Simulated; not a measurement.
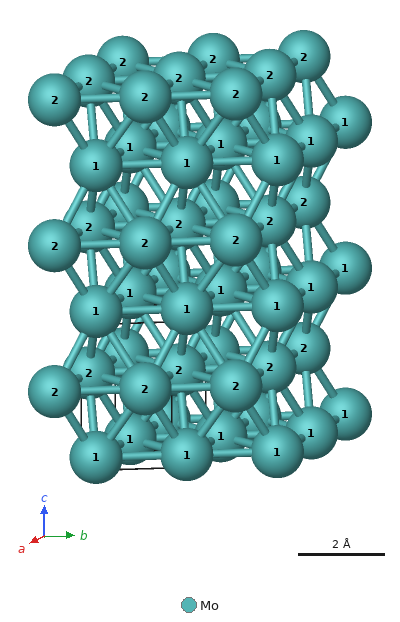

**Figure 1.** The structure (ball-and-stick view of the cell of the calculation, repeated 3 × 3 × 3, seen slightly off an axis; atoms are numbered from 1 in the order of the input). Near neighbours in the crystal (not all of them lie inside the picture): Mo has 12 Mo at 2.14 Å.

# Mo: band-structure calculation

The run: band-structure calculation of Mo (P6₃/mmc, 2 atoms in the cell). Method and program: DFT, PBE, PAW with the program's default frozen-core files, scalar-relativistic, no spin polarisation.

It belongs to a series of runs on one base structure; here: volume scaled by 0.43, PAW files. Figures and captions count atoms from 1; the log counts them from 0 in places.

## Input
```yaml
crystal:
  lattice:
    - [2.13942034, 0.0, 0.0]
    - [-1.06971017, 1.8527923638, 0.0]
    - [0.0, 0.0, 3.4959112907]
  atoms:
    - { symbol: Mo, position: [0.3333333333, 0.6666666667, 0.25] }
    - { symbol: Mo, position: [0.6666666667, 0.3333333333, 0.75] }
kpoints:
  mp_grid: { grid: [15, 15, 8] }
  band_path:
    path:
      - [0.0, 0.0, 0.0]
      - [0.5, 0.0, 0.0]
      - [0.3333333333, 0.3333333333, 0.0]
      - [0.0, 0.0, 0.0]
      - [0.0, 0.0, 0.5]
      - [0.5, 0.0, 0.5]
      - [0.3333333333, 0.3333333333, 0.5]
      - [0.0, 0.0, 0.5]
      - [0.5, 0.0, 0.5]
    npoints: 8
scf:
  occupations: { method: fermi_dirac, width: 0.08 }
hamiltonian:
  xc: pbe
  pseudopotentials: { kind: paw }
output:
  forces: true
  stress: true
  eigenvalues: true
  populations: true
  dos: { projected: true, de: 0.2, e_range: [-14, 8] }
  write_density: true
  write_potential: true
  elf: true
  volumetric_format: npy
```

Command:
```bash
dft run input.yaml --threads 1 --pin off --max-ram 2048MiB --backend cpu --events-out ev --progress --plain --runs-dir out
```

## Log
```
Engine: dft, aarch64-unknown-linux-gnu
Pseudopotentials: kind: paw
Pseudopotential: Mo, paw, valence charge 14, recommended cutoff 420 eV (normal), Mo.paw
Functional definition: PBE
  parameter kappa = 0.804
  parameter beta = 0.06672455060314922
  exchange = pbe_x(kappa = kappa, mu = beta*pi^2/3)
  correlation = pbe_c(beta = beta)
Crystal: 2 atoms, lattice volume = 13.857 Å³
Basis set: ecut = 420 eV, 287 PW (Γ), exchange–correlation on 30×30×48 points (8 copies of the dense FFT grid, shifted against one another)
Bands: 18, of which v1, the nominal top of the filled ones, is band 14 counted from 1 (13 counted from 0)
Symmetry: 24 space group operations
Space group: P63/mmc (ITA 194), of the structure as read, at distance tolerance 2.4e-5 Å
k-points: 135 of 1800
Non-local potential: Mo, projectors of the file, l = 0: 3, l = 1: 2, l = 2: 2, l = 3: 1
PAW form: soft (Blöchl's): semilocal exchange-correlation on the pseudo side does not see the compensation charge
PAW one-centre angular grid: Mo, 590 points (default); XC on 64 Gauss nodes
Initial density: superposition of atomic densities (neutral atoms: chi_scale 0, normalization atom), corrected by the library's trained network
Initial wavefunctions: pseudopotential atomic-orbital guess
Functional: x = pbe(κ = 0.804, μ = 0.2195149727645171), c = pbe(β = 0.06672455060314922)
SCF iter   1: F=—  HF=-9888.712303 eV  |F-HF|=—  |Δ(HF+E_count)|=         —  Δρ=4.52e-1  dr2=1.51e1  ethr=1.77e-3  ⟨swp⟩=5.9  Hψ=12850  notcnv=0
preconditioner: auto → none  [metal: Δε(μ)=0.040 eV  Ē_g=26.571 eV  σ=0.080 eV  W_gap=0.12  n_scr=2 (ndim 8)  ℏωp=48.9 eV  f_vac=0.000  D(μ)=1.06/eV (n_scr^D=10)  sad-step TF]
SCF iter   2: F=—  HF=-9884.603310 eV  |F-HF|=—  |Δ(HF+E_count)|=    4.11e0  Δρ=2.66e-1  dr2=5.09e0  ethr=1.77e-3  ⟨swp⟩=3.0  Hψ=6360  notcnv=0  defer=4
SCF iter   3: F=—  HF=-9882.714550 eV  |F-HF|=—  |Δ(HF+E_count)|=    1.89e0  Δρ=1.17e-2  dr2=5.97e-3  ethr=1.77e-3  ⟨swp⟩=3.2  Hψ=6133  notcnv=0  defer=4
SCF iter   4: F=—  HF=-9882.724556 eV  |F-HF|=—  |Δ(HF+E_count)|=   1.00e-2  Δρ=2.15e-3  dr2=3.47e-4  ethr=2.13e-5  ⟨swp⟩=2.1  Hψ=5270  notcnv=0  defer=4
SCF iter   5: F=—  HF=-9882.724460 eV  |F-HF|=—  |Δ(HF+E_count)|=   9.52e-5  Δρ=1.83e-4  dr2=1.89e-6  ethr=1.24e-6  ⟨swp⟩=2.0  Hψ=4070  notcnv=0  defer=4
SCF iter   6: F=—  HF=-9882.724479 eV  |F-HF|=—  |Δ(HF+E_count)|=   1.87e-5  Δρ=3.14e-5  dr2=5.09e-8  ethr=3.57e-10  ⟨swp⟩=11.2  Hψ=20249  notcnv=0
SCF iter   7: F=-9882.724479 eV  HF=-9882.724479 eV  |F-HF|=5.28e-11  |Δ(HF+E_count)|=   1.48e-8  Δρ=4.13e-6  dr2=6.42e-10  ethr=1.82e-10  ⟨swp⟩=5.6  Hψ=14935  notcnv=0
SCF 1 converged in 7 iterations: F = -9882.724479 eV  dr2 = 6.42e-10
  greatest PAW one-centre occupation: 1.022 electrons in one spin orbital (limit 2), on the Mo atom at site 1 (counted from 0), in its partial waves of l = 1
```

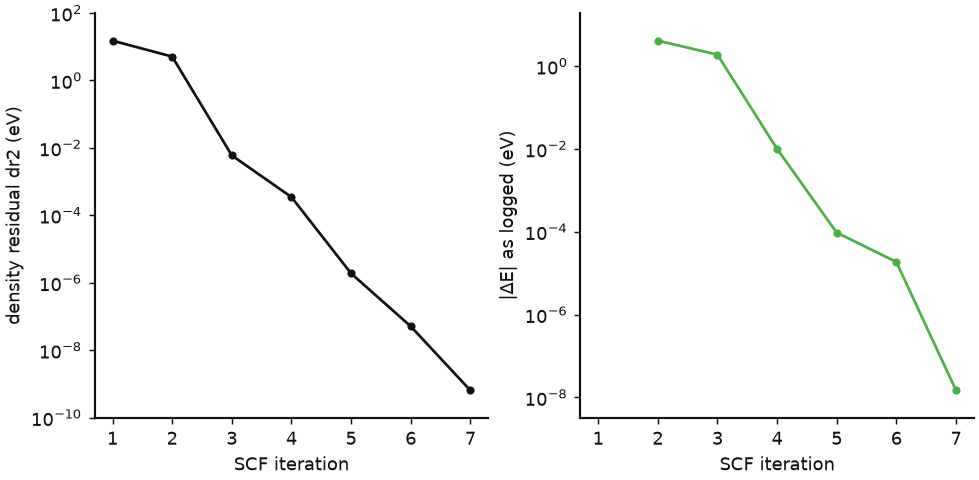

**Figure 2.** Convergence of the self-consistent field: density residual dr2 and size of the energy change against the SCF iteration. The residual falls at every step.

```
NSCF: frozen V_eff on 65 k-points
SCF converged after 7 iterations
Free energy (F): -9882.724479 eV
Harris-Foulkes:  -9882.724479 eV  (|F-HF|=5.28e-11)
Internal energy: -9882.701973 eV  (E = F + TS)
E sigma→0 (E₀):  -9882.713226 eV
Entropy (-TS):   -0.022506 eV (-11.253 meV/atom)
Fermi energy:    49.904276 eV
--- Per-component energies (eV) ---
  E_band       = 629.456692
  E_kinetic    = 1014.346200
  E_local      = -360.090500  (includes V_loc(G=0)·N_el)
  E_nonlocal   = 330.297348
  E_hartree    = 232.579463
  E_xc         = -397.230682
  E_vxc        = -499.110611  (∫ρ·V_xc dr)
  E_paw        = -6426.850828  (= ΣΔE_a)
  E_vpaw       = -321.144672  (= ΣTr[D̂ρ^β])
  E_aug_tail   = 0.000109  (compensation charges beyond the density's cutoff)
  E_ewald      = -4275.753083
  E_smearing   = -0.022506  (= −TS)
  E_closure    = -0.000000  (closes the sum)
  Σ components = -9882.724479   (vs F -9882.724479, Δ=0.00e0)
--- Forces (eV/Å), atoms counted from 1 ---
  atom   1  Mo    -0.00000000    -0.00000000     0.00000000
  atom   2  Mo     0.00000000     0.00000000     0.00000000
  max |Σ_I F_I| component: 1.85e-17 eV/Å
--- Stress (GPa, compression-positive) ---
      994.790080       0.000000       0.000000
       -0.000000     994.790080       0.000000
        0.000000       0.000000     994.829623
  P = ⅓ Tr σ = 994.8033 GPa (9948.033 kbar)
--- Band table (eV; the first three rows and the last of 135) ---
  k-point 0: bands = ["-16.2473", "-12.3122", "6.2414", "16.5859", "16.5859", "18.0631", "18.0631", "18.0969", "39.3037", "44.9441", "45.2004", "45.2004", "45.4050", "47.4452", "47.4452", "49.7605", "49.7605", "56.4683"]
  k-point 1: bands = ["-16.1324", "-12.5173", "6.6714", "16.6394", "16.6394", "17.5501", "18.0041", "18.0041", "39.4684", "44.6773", "45.0163", "45.0163", "45.9839", "47.1304", "47.1304", "50.3828", "50.3828", "56.7858"]
  k-point 2: bands = ["-15.7950", "-13.0639", "7.8796", "16.0773", "16.7928", "16.7928", "17.8374", "17.8374", "39.9535", "43.9132", "44.7460", "44.7460", "46.3998", "46.3998", "47.5738", "51.9202", "51.9202", "56.5647"]
  k-point 134: bands = ["-11.2018", "-11.2018", "8.2947", "8.2947", "10.2031", "10.2031", "16.0382", "16.0382", "40.4511", "40.4511", "42.8791", "42.8791", "49.2650", "49.2650", "49.7980", "49.7980", "57.2276", "57.2276"]
--- Löwdin populations: 2 sites ---
  site symbol       q [e]
     0     Mo     13.9260
     1     Mo     13.9260
  spilling = 0.005286 (of n_electrons = 28.000000)
```

## File dos.tsv
```
# E-E_F[eV]	g_bin_mean(E)[states/eV]	N(E)
# format = dft-dos/2
# fermi_ev = 49.904276
# fermi_mp_grid = 15 15 8
# fermi_mp_shift = 0 0 0
# tetrahedron_fermi_ev = 49.945268
# g_bin_mean(E): the states in a bin one row spacing wide, centred on E, divided by that spacing. States that the method places at a single energy (under output.dos.method: tetrahedron, those of a tetrahedron whose four corners have one energy) are counted whole in the row whose bin holds that energy (on the edge of two bins, in the lower row). The sum of g_bin_mean over a run of rows, times the row spacing, is the number of states from half a spacing under the first of them to half a spacing over the last (a plain sum, not the trapezoid rule).
-14.000000	3.023187e-2	1.600278e1
-13.800000	6.393705e-2	1.601212e1
-13.600000	1.106901e-1	1.602912e1
-13.400000	1.658997e-1	1.605685e1
-13.200000	2.241431e-1	1.609570e1
-13.000000	2.849772e-1	1.614630e1
-12.800000	3.682966e-1	1.621126e1
-12.600000	4.603962e-1	1.629417e1
-12.400000	5.573410e-1	1.639537e1
-12.200000	6.530700e-1	1.651852e1
-12.000000	7.170157e-1	1.665406e1
-11.800000	7.916074e-1	1.680500e1
-11.600000	8.149303e-1	1.696892e1
-11.400000	7.730833e-1	1.712800e1
-11.200000	7.321623e-1	1.727740e1
-11.000000	7.169853e-1	1.742218e1
-10.800000	7.171859e-1	1.756498e1
-10.600000	7.342431e-1	1.770987e1
-10.400000	7.714822e-1	1.785954e1
-10.200000	8.353549e-1	1.802064e1
-10.000000	8.961309e-1	1.819070e1
-9.800000	9.077552e-1	1.837558e1
-9.600000	9.600894e-1	1.855994e1
-9.400000	1.026852e0	1.875947e1
-9.200000	9.905849e-1	1.896551e1
-9.000000	9.409555e-1	1.915662e1
-8.800000	8.555142e-1	1.933851e1
-8.600000	8.106507e-1	1.950166e1
-8.400000	8.396195e-1	1.966758e1
-8.200000	7.856485e-1	1.982816e1
-8.000000	8.533821e-1	1.999168e1
-7.800000	9.495833e-1	2.016987e1
-7.600000	1.009071e0	2.036903e1
-7.400000	1.018605e0	2.057244e1
-7.200000	1.022126e0	2.077590e1
-7.000000	1.087795e0	2.098378e1
-6.800000	1.166273e0	2.121163e1
-6.600000	1.164379e0	2.144555e1
-6.400000	1.003063e0	2.166931e1
-6.200000	8.758944e-1	2.185058e1
-6.000000	1.046111e0	2.203326e1
-5.800000	1.362023e0	2.228407e1
-5.600000	1.261103e0	2.254556e1
-5.400000	1.181327e0	2.278942e1
-5.200000	1.316323e0	2.304577e1
-5.000000	1.001257e0	2.327526e1
-4.800000	9.181112e-1	2.346555e1
-4.600000	8.411610e-1	2.364140e1
-4.400000	7.871859e-1	2.380199e1
-4.200000	7.007447e-1	2.395259e1
-4.000000	6.512238e-1	2.408717e1
-3.800000	6.554702e-1	2.421644e1
-3.600000	6.884624e-1	2.434961e1
-3.400000	8.326113e-1	2.449725e1
-3.200000	1.113874e0	2.469667e1
-3.000000	1.123142e0	2.492041e1
-2.800000	1.104228e0	2.514559e1
-2.600000	9.901541e-1	2.535702e1
-2.400000	9.552290e-1	2.554802e1
-2.200000	9.894569e-1	2.574039e1
-2.000000	1.006403e0	2.594500e1
-1.800000	9.258256e-1	2.613691e1
-1.600000	8.839333e-1	2.631661e1
-1.400000	9.863397e-1	2.650053e1
-1.200000	1.032960e0	2.670505e1
-1.000000	1.015323e0	2.691126e1
-0.800000	9.822923e-1	2.711136e1
-0.600000	1.052290e0	2.730929e1
-0.400000	1.118175e0	2.753065e1
-0.200000	1.067923e0	2.775153e1
0.000000	1.012998e0	2.795864e1
0.200000	1.021590e0	2.815969e1
0.400000	1.134840e0	2.837217e1
0.600000	1.129626e0	2.860493e1
0.800000	1.126514e0	2.882802e1
1.000000	1.130613e0	2.905242e1
1.200000	1.165596e0	2.928332e1
1.400000	1.128542e0	2.951940e1
1.600000	9.212216e-1	2.972142e1
1.800000	8.411949e-1	2.989594e1
2.000000	7.953158e-1	3.005902e1
2.200000	7.726128e-1	3.021556e1
2.400000	7.501456e-1	3.036770e1
2.600000	7.413211e-1	3.051647e1
2.800000	7.553959e-1	3.066581e1
3.000000	7.585290e-1	3.081750e1
3.200000	7.560628e-1	3.096930e1
3.400000	7.337696e-1	3.111848e1
3.600000	7.101649e-1	3.126293e1
3.800000	6.997845e-1	3.140368e1
4.000000	7.050310e-1	3.154320e1
4.200000	7.083590e-1	3.168634e1
4.400000	6.953207e-1	3.182518e1
4.600000	6.976940e-1	3.196527e1
4.800000	6.737482e-1	3.210264e1
5.000000	6.738093e-1	3.223591e1
5.200000	7.156871e-1	3.237466e1
5.400000	7.611532e-1	3.252285e1
5.600000	6.818259e-1	3.266871e1
5.800000	6.640658e-1	3.280240e1
6.000000	6.809003e-1	3.293579e1
6.200000	6.843617e-1	3.307417e1
6.400000	6.581292e-1	3.320803e1
6.600000	6.421285e-1	3.333776e1
6.800000	6.465252e-1	3.346598e1
7.000000	6.698191e-1	3.359748e1
7.200000	6.732846e-1	3.373334e1
7.400000	6.642061e-1	3.386543e1
7.600000	6.853126e-1	3.400104e1
7.800000	6.668926e-1	3.413663e1
8.000000	6.622183e-1	3.426917e1
```

## File rho_z.tsv
```
# z_ang	rho[e/angstrom^3]
# format = dft-planar-average/11
# lattice	2.139420340	0.000000000	0.000000000
# lattice	-1.069710170	1.852792364	0.000000000
# lattice	0.000000000	0.000000000	3.495911291
# sites	2
# site	42	0.000000000	1.235194909	0.873977823
# site	42	1.069710170	0.617597455	2.621933468
0.000000	1.015797e0
0.145663	1.156389e0
0.291326	1.541012e0
0.436989	2.057875e0
0.582652	2.538318e0
0.728315	2.847459e0
0.873978	2.948988e0
1.019641	2.847459e0
1.165304	2.538318e0
1.310967	2.057875e0
1.456630	1.541012e0
1.602293	1.156389e0
1.747956	1.015797e0
1.893619	1.156389e0
2.039282	1.541012e0
2.184945	2.057875e0
2.330608	2.538318e0
2.476270	2.847459e0
2.621933	2.948988e0
2.767596	2.847459e0
2.913259	2.538318e0
3.058922	2.057875e0
3.204585	1.541012e0
3.350248	1.156389e0
```

## File v_z.tsv
```
# z_ang	v_es[eV]	v_tot[eV]
# format = dft-planar-average/11
# xc	pbe
# density_cutoff_ev	1680
# datasets	Mo=:simpson_from_first_knot:soft
# lattice	2.139420340	0.000000000	0.000000000
# lattice	-1.069710170	1.852792364	0.000000000
# lattice	0.000000000	0.000000000	3.495911291
# sites	2
# site	42	0.000000000	1.235194909	0.873977823
# site	42	1.069710170	0.617597455	2.621933468
0.000000	3.136129e1	1.579937e1
0.145663	2.934938e1	1.332940e1
0.291326	2.427427e1	7.152185e0
0.436989	1.809732e1	-3.139124e-1
0.582652	1.247922e1	-7.026064e0
0.728315	8.595510e0	-1.157722e1
0.873978	7.211311e0	-1.317994e1
1.019641	8.595510e0	-1.157722e1
1.165304	1.247922e1	-7.026064e0
1.310967	1.809732e1	-3.139124e-1
1.456630	2.427427e1	7.152185e0
1.602293	2.934938e1	1.332940e1
1.747956	3.136129e1	1.579937e1
1.893619	2.934938e1	1.332940e1
2.039282	2.427427e1	7.152185e0
2.184945	1.809732e1	-3.139124e-1
2.330608	1.247922e1	-7.026064e0
2.476270	8.595510e0	-1.157722e1
2.621933	7.211311e0	-1.317994e1
2.767596	8.595510e0	-1.157722e1
2.913259	1.247922e1	-7.026064e0
3.058922	1.809732e1	-3.139124e-1
3.204585	2.427427e1	7.152185e0
3.350248	2.934938e1	1.332940e1
```

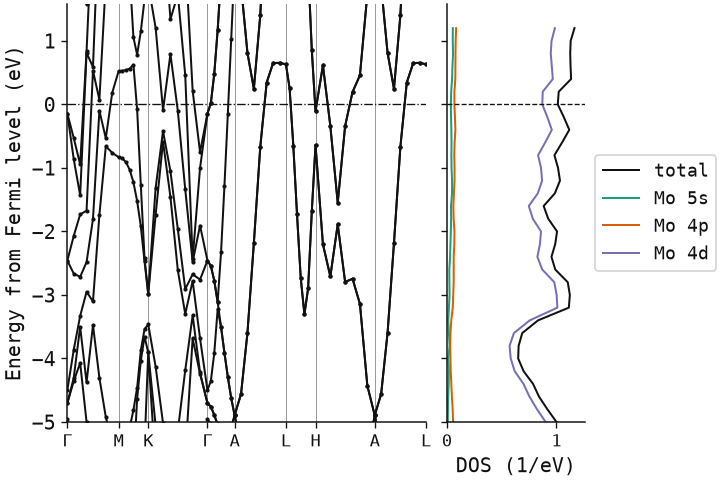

**Figure 3.** Band structure along Γ–M–K–Γ–A–L–H–A–L and density of states (projected on Löwdin-orthogonalised atomic shells), with energies from the Fermi level. Bands cross the Fermi level: a metal at this level of theory.

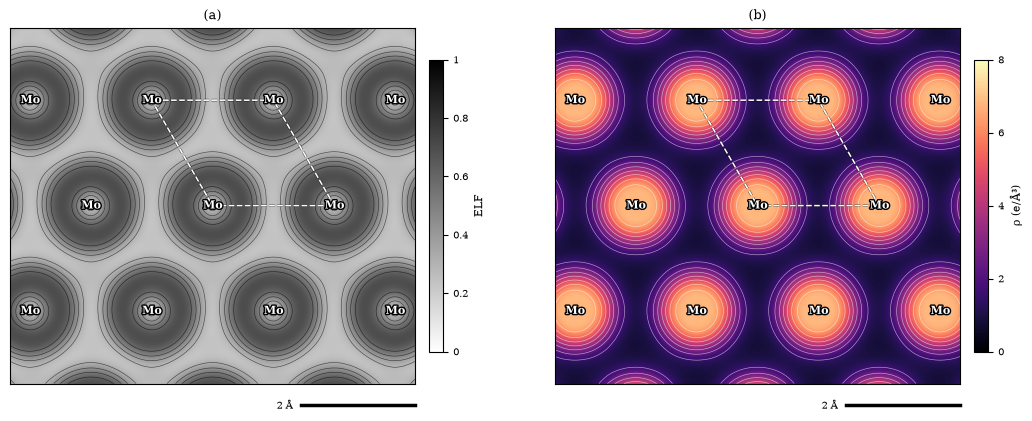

**Figure 4.** (a) electron localisation function; (b) valence pseudo-density on the (001) plane of the conventional cell. The plane passes through Mo nuclei. Mo–Mo (2.14 Å): the density is about 1.1 e/Å³ at the midpoint; the ELF is about 0.25 at the midpoint; no shared electron pair. Away from the nuclei the density in this plane falls to 0.84 e/Å³ at its lowest. The strong features right at Mo lie inside the PAW spheres (semicore, d or f shells) and say nothing about bonding. The fields are those of the smooth PAW valence density.

## Key numbers

```json
{"quantity": "outcome", "value": "converged"}
{"quantity": "space group (tolerance 0.01 Å)", "value": "P6₃/mmc (194)"}
{"quantity": "electrons treated", "value": "28"}
{"quantity": "free energy", "value": "−9882.7245 eV"}
{"quantity": "Fermi energy", "value": "49.904 eV"}
{"quantity": "pressure", "value": "994.80 GPa"}
{"quantity": "electronic character", "value": "metal"}
{"quantity": "largest force (length of the vector)", "value": "under 0.001 eV/Å"}
{"quantity": "hardware", "value": "1 thread of Arm Neoverse V1, 24 GiB of memory available, shared host"}
{"quantity": "wall time", "value": "4.1 s"}
{"quantity": "peak memory", "value": "0.29 GiB"}
```

The cell is under a pressure of 995 GPa at this level, so it is not at its volume of zero pressure.
